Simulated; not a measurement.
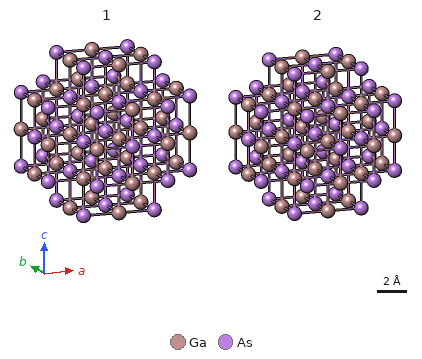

Two geometries of a crystal of GaAs (built on the rocksalt type), drawn at one scale. One is the start of a relaxation, the other its converged end. A ball-and-stick model of the conventional cell (4 times the calculation's cell), seen slightly off an axis. Lengths and directions refer to the drawn axes.

Computed with DFT, PBE, plane waves, PAW. (plane-wave cutoff 420 eV; k-point mesh 8 × 8 × 8; occupations fermi dirac; smearing width 0.02 eV; no spin polarisation; cell and atoms relaxed; force threshold 0.005 eV/Å)

Which one is relaxed?

Structure 1 is the relaxed one. The energy falls by 158 meV per atom in 5 accepted moves (7 points after the start). All forces vanish by symmetry, so only the cell relaxes. Pressure: 18.79 GPa at the start and 0.00 GPa at the end. The SCF was repeated twice at an unchanged geometry on a basis and grid sized afresh for the cell, which shifted the energy by 1.3 meV per atom at most. The atoms keep their places relative to the cell (all moves are under 0.005 Å). Cell: a = b = c 5.086 → 5.399 Å (+6.1 %). Volume +19.6 %. Near-neighbour distances that change, for instance: As–Ga 2.543 → 2.699 Å. The space group stays Fm-3m (No. 225). Cost: 5.1 s on 2 threads of Arm Neoverse V1, with other jobs on the host, peak memory 0.33 GiB.
